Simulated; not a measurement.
Geometry relaxation, with input and output: BN (part 2 of 2)

The same run, continued: BN (Pm-3n, 12 atoms in the cell); DFT PBE, scalar-relativistic, plane waves, PAW, no spin polarisation; cutoff 420 eV, 6×6×6 k-mesh, Gaussian smearing of 0.02 eV. The structure was made by a generator, so it may or may not be a known phase.

Geometry of the input (Å; fractional positions):
```
4.4390  0.0000  0.0000
0.0000  4.4390  0.0000
0.0000  0.0000  4.4390
B  0.5000  0.0000  0.7500
B  0.7500  0.5000  0.0000
B  0.0000  0.7500  0.5000
B  0.5000  0.0000  0.2500
B  0.2500  0.5000  0.0000
B  0.0000  0.2500  0.5000
N  0.0000  0.5000  0.7500
N  0.7500  0.0000  0.5000
N  0.5000  0.7500  0.0000
N  0.0000  0.5000  0.2500
N  0.2500  0.0000  0.5000
N  0.5000  0.2500  0.0000
```

### Output, continued
```
--- Per-component energies (eV) ---
  E_band       = 25.778793
  E_kinetic    = 1105.866005
  E_local      = -1614.335228  (includes V_loc(G=0)·N_el)
  E_nonlocal   = 339.917872
  E_hartree    = 510.564441
  E_xc         = -557.327588
  E_vxc        = -692.601470  (∫ρ·V_xc dr)
  E_paw        = -1238.237269  (= ΣΔE_a)
  E_vpaw       = -134.197839  (= ΣTr[D̂ρ^β])
  E_aug_tail   = 0.000608  (compensation charges beyond the density's cutoff)
  E_ewald      = -1797.016032
  E_smearing   = -0.000000  (= −TS)
  E_closure    = -0.000000  (closes the sum)
  Σ components = -3250.567191   (vs F -3250.567191, Δ=0.00e0)
--- Forces (eV/Å), atoms counted from 1 ---
  atom   1  B      0.00000000     0.00000000    -0.00000000
  atom   2  B      0.00000000     0.00000000     0.00000000
  atom   3  B      0.00000000    -0.00000000    -0.00000000
  atom   4  B     -0.00000000    -0.00000000     0.00000000
  atom   5  B     -0.00000000    -0.00000000    -0.00000000
  atom   6  B     -0.00000000     0.00000000     0.00000000
  atom   7  N     -0.00000000    -0.00000000     0.00000000
  atom   8  N      0.00000000    -0.00000000    -0.00000000
  atom   9  N      0.00000000     0.00000000    -0.00000000
  atom  10  N      0.00000000     0.00000000    -0.00000000
  atom  11  N     -0.00000000     0.00000000     0.00000000
  atom  12  N     -0.00000000    -0.00000000     0.00000000
  max |Σ_I F_I| component: 6.42e-17 eV/Å
--- Stress (GPa, compression-positive) ---
        0.007658       0.000000       0.000000
        0.000000       0.007658       0.000000
        0.000000       0.000000       0.007658
  P = ⅓ Tr σ = 0.0077 GPa (0.077 kbar)
--- Band table (eV; the first three rows and the last of 20) ---
  k-point 0: bands = ["-11.2355", "-8.7312", "-8.7312", "-5.8254", "-5.8254", "-5.8254", "-1.9405", "-1.9405", "-1.5589", "0.4880", "0.4880", "0.4880", "3.4169", "3.4169", "3.4169", "4.7671", "4.7671", "4.7671", "5.2301", "5.2301", "5.2301", "8.3269", "8.3269", "8.3269", "14.5579", "14.7216", "14.7216", "14.7216", "14.9521", "15.2127", "15.2127", "15.2127", "19.7169", "19.7169", "19.7169", "20.0060"]
  k-point 1: bands = ["-11.1092", "-8.9601", "-8.6133", "-6.2299", "-5.7957", "-5.7957", "-1.9601", "-1.9062", "-1.0371", "0.3578", "0.3578", "1.0205", "3.2334", "3.2334", "3.5193", "4.4221", "5.0454", "5.0454", "5.0834", "5.3083", "5.3083", "7.6026", "8.2441", "8.2441", "13.6182", "14.4015", "15.1023", "15.1023", "15.3392", "15.3584", "15.3584", "16.5157", "19.3665", "19.3665", "19.8094", "20.0584"]
  k-point 2: bands = ["-10.7428", "-9.5242", "-8.2660", "-6.9925", "-5.7343", "-5.7343", "-2.0276", "-2.0087", "0.0919", "0.0919", "0.4428", "2.2862", "3.1635", "3.1635", "3.4812", "3.8101", "4.6568", "4.6568", "4.7062", "5.9033", "6.2224", "6.2224", "7.9888", "7.9888", "12.9697", "13.5425", "15.7358", "15.7358", "16.0216", "16.0216", "16.5751", "18.4252", "18.5491", "18.5491", "20.0185", "20.0704"]
  k-point 19: bands = ["-8.3926", "-8.3926", "-8.3926", "-8.3926", "-8.3926", "-8.3926", "-0.2721", "-0.2721", "2.7173", "2.7173", "2.7173", "2.7173", "2.7173", "2.7173", "4.0206", "4.0206", "4.0206", "4.0206", "4.0206", "4.0206", "5.2557", "5.2557", "5.2557", "5.2557", "16.5389", "16.5389", "16.5389", "16.5389", "16.5389", "16.5389", "17.5057", "17.5057", "17.8123", "17.8123", "17.8123", "17.8123"]
--- Relaxed structure (3 steps of the walk, 3 accepted, 1 SCFs on fresh bases) ---
  F+E_penalty+E_count = -3250.56719078 eV   max|allowed force component| = 1.473e-16 eV/Å   (the final SCF, on the basis selected at the relaxed cell)
  cell:  # Å, volume = 87.5394 Å³
    - [4.440186010156967, 1.4043239177823593e-35, -6.921310737641629e-35]
    - [1.4043239177823593e-35, 4.440186010156967, 0.0]
    - [-5.015442563508426e-36, 0.0, 4.440186010156967]
  atoms:
    - { symbol: B, position: [0.49999999999999994, 2.5836115805200565e-35, 0.7499999999999999] }
    - { symbol: B, position: [0.7499999999999999, 0.49999999999999994, 1.1816445093121946e-36] }
    - { symbol: B, position: [9.44374058039948e-36, 0.7499999999999999, 0.49999999999999994] }
    - { symbol: B, position: [0.49999999999999994, 2.888673589298664e-35, 0.24999999999999997] }
    - { symbol: B, position: [0.24999999999999997, 0.49999999999999994, 8.412743976656961e-36] }
    - { symbol: B, position: [1.1703459163944719e-35, 0.24999999999999997, 0.49999999999999994] }
    - { symbol: N, position: [-2.9649390914933145e-35, 0.49999999999999994, 0.7499999999999999] }
    - { symbol: N, position: [0.7499999999999999, 1.0470029437092939e-35, 0.49999999999999994] }
    - { symbol: N, position: [0.49999999999999994, 0.7499999999999999, -4.241680091196377e-36] }
    - { symbol: N, position: [-2.6259813039615284e-35, 0.49999999999999994, 0.24999999999999997] }
    - { symbol: N, position: [0.24999999999999997, 1.6458283683487818e-35, 0.49999999999999994] }
    - { symbol: N, position: [0.49999999999999994, 0.24999999999999997, -2.7163700473033397e-36] }
```

### Trajectory as extended XYZ (Å, eV, eV/Å), 4 frames, from step=1 to step=4
```
12
Lattice="4.4390 0.0000 0.0000 0.0000 4.4390 0.0000 0.0000 0.0000 4.4390" Properties=species:S:1:pos:R:3:forces:R:3 step=1 energy=-3250.56718 pressure_GPa=0.24
B     2.2195    0.0000    3.3292    0.0000   0.0000   0.0000
B     3.3292    2.2195    0.0000    0.0000   0.0000   0.0000
B     0.0000    3.3292    2.2195    0.0000   0.0000   0.0000
B     2.2195    0.0000    1.1097    0.0000   0.0000   0.0000
B     1.1097    2.2195    0.0000    0.0000   0.0000   0.0000
B     0.0000    1.1097    2.2195    0.0000   0.0000   0.0000
N     0.0000    2.2195    3.3292    0.0000   0.0000   0.0000
N     3.3292    0.0000    2.2195    0.0000   0.0000   0.0000
N     2.2195    3.3292    0.0000    0.0000   0.0000   0.0000
N     0.0000    2.2195    1.1097    0.0000   0.0000   0.0000
N     1.1097    0.0000    2.2195    0.0000   0.0000   0.0000
N     2.2195    1.1097    0.0000    0.0000   0.0000   0.0000
12
Lattice="4.4397 0.0000 0.0000 0.0000 4.4397 0.0000 0.0000 0.0000 4.4397" Properties=species:S:1:pos:R:3:forces:R:3 step=2 energy=-3250.56702 pressure_GPa=0.10
B     2.2198    0.0000    3.3298    0.0000   0.0000   0.0000
B     3.3298    2.2198    0.0000    0.0000   0.0000   0.0000
B     0.0000    3.3298    2.2198    0.0000   0.0000   0.0000
B     2.2198    0.0000    1.1099    0.0000   0.0000   0.0000
B     1.1099    2.2198    0.0000    0.0000   0.0000   0.0000
B     0.0000    1.1099    2.2198    0.0000   0.0000   0.0000
N     0.0000    2.2198    3.3298    0.0000   0.0000   0.0000
N     3.3298    0.0000    2.2198    0.0000   0.0000   0.0000
N     2.2198    3.3298    0.0000    0.0000   0.0000   0.0000
N     0.0000    2.2198    1.1099    0.0000   0.0000   0.0000
N     1.1099    0.0000    2.2198    0.0000   0.0000   0.0000
N     2.2198    1.1099    0.0000    0.0000   0.0000   0.0000
12
Lattice="4.4402 0.0000 0.0000 0.0000 4.4402 0.0000 0.0000 0.0000 4.4402" Properties=species:S:1:pos:R:3:forces:R:3 step=3 energy=-3250.56689 pressure_GPa=0.00
B     2.2201    0.0000    3.3301    0.0000   0.0000   0.0000
B     3.3301    2.2201    0.0000    0.0000   0.0000   0.0000
B     0.0000    3.3301    2.2201    0.0000   0.0000   0.0000
B     2.2201    0.0000    1.1100    0.0000   0.0000   0.0000
B     1.1100    2.2201    0.0000    0.0000   0.0000   0.0000
B     0.0000    1.1100    2.2201    0.0000   0.0000   0.0000
N     0.0000    2.2201    3.3301    0.0000   0.0000   0.0000
N     3.3301    0.0000    2.2201    0.0000   0.0000   0.0000
N     2.2201    3.3301    0.0000    0.0000   0.0000   0.0000
N     0.0000    2.2201    1.1100    0.0000   0.0000   0.0000
N     1.1100    0.0000    2.2201    0.0000   0.0000   0.0000
N     2.2201    1.1100    0.0000    0.0000   0.0000   0.0000
12
Lattice="4.4402 0.0000 0.0000 0.0000 4.4402 0.0000 0.0000 0.0000 4.4402" Properties=species:S:1:pos:R:3:forces:R:3 step=4 energy=-3250.56719 pressure_GPa=0.01
B     2.2201    0.0000    3.3301    0.0000   0.0000   0.0000
B     3.3301    2.2201    0.0000    0.0000   0.0000   0.0000
B     0.0000    3.3301    2.2201    0.0000   0.0000   0.0000
B     2.2201    0.0000    1.1100    0.0000   0.0000   0.0000
B     1.1100    2.2201    0.0000    0.0000   0.0000   0.0000
B     0.0000    1.1100    2.2201    0.0000   0.0000   0.0000
N     0.0000    2.2201    3.3301    0.0000   0.0000   0.0000
N     3.3301    0.0000    2.2201    0.0000   0.0000   0.0000
N     2.2201    3.3301    0.0000    0.0000   0.0000   0.0000
N     0.0000    2.2201    1.1100    0.0000   0.0000   0.0000
N     1.1100    0.0000    2.2201    0.0000   0.0000   0.0000
N     2.2201    1.1100    0.0000    0.0000   0.0000   0.0000
```

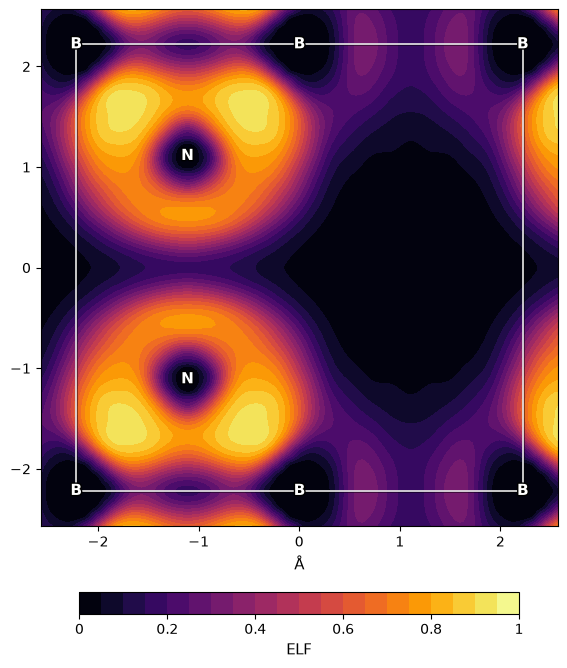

**Figure 1.** Electron localisation function on the (010) plane of the conventional cell. The section cuts through B and N sites. In a PAW calculation such maps are meaningful between the atoms, not at the nuclei.

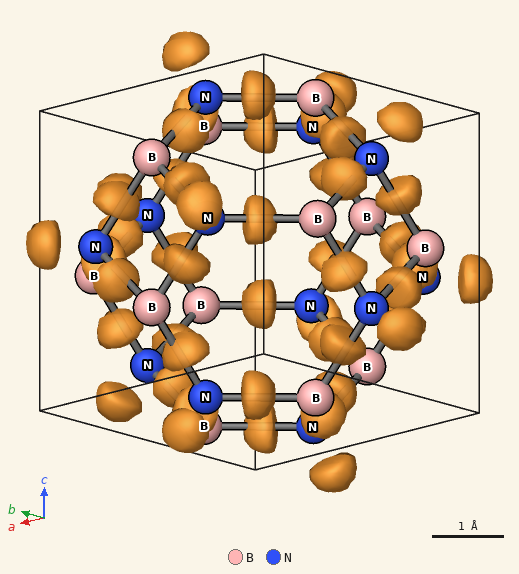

**Figure 2.** Isosurface of the electron localisation function at 0.85 (orange), seen at an oblique angle. Only the valence region is drawn (cores and ρ < 0.01 e/Å³ removed). Sticks mark near contacts. The outline is the cell set on symmetry axes. The ELF exceeds this value in 24 regions between bonded B–N atoms (shared pairs), counted in one cell of 12 atoms. 

The PBE cell relaxation behind this (12 atoms in its input) needed 17 s on one thread of Arm Neoverse V1, with a peak memory of 0.35 GiB. Launch command: `dft run input.yaml --threads 1 --pin off --max-ram 2560MiB --backend cpu --events-out ev --progress --plain --runs-dir out`. The host was shared, and the program was a development build.
